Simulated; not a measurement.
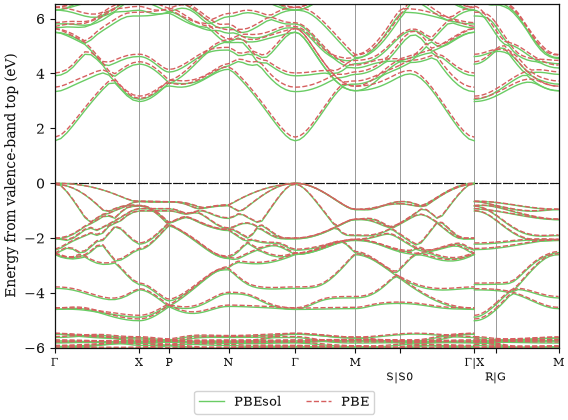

Band structures of Zn3CdS4, space group I-42m (No. 121), 8 atoms in the cell, by two methods on the same cell. Each is counted from its own valence-band top.

Q: What changes from one method to the other?

A: PBEsol gives a gap of 1.55 eV along the path and PBE gives a gap of 1.68 eV along the path. Over the top 3 filled bands the two differ by 0.01 eV on average.

Settings. PBEsol: DFT PBEsol, scalar-relativistic, plane waves, PAW, no spin polarisation, 8×8×8 k mesh, 420 eV cutoff, Gaussian smearing of 0.02 eV. PBE: DFT PBE, scalar-relativistic, plane waves, PAW, no spin polarisation, 8×8×8 k mesh, 420 eV cutoff, Gaussian smearing of 0.02 eV.

The structure is an invented one, so it need not be a known or stable phase.

Wall times with 8 atoms in the input: PBEsol single point, 5.3 min; PBE single point, 7.7 min. They ran on one thread of Intel Xeon at 2.7 GHz. This isn't a like-for-like benchmark. The hosts were shared, and the program was a development build.
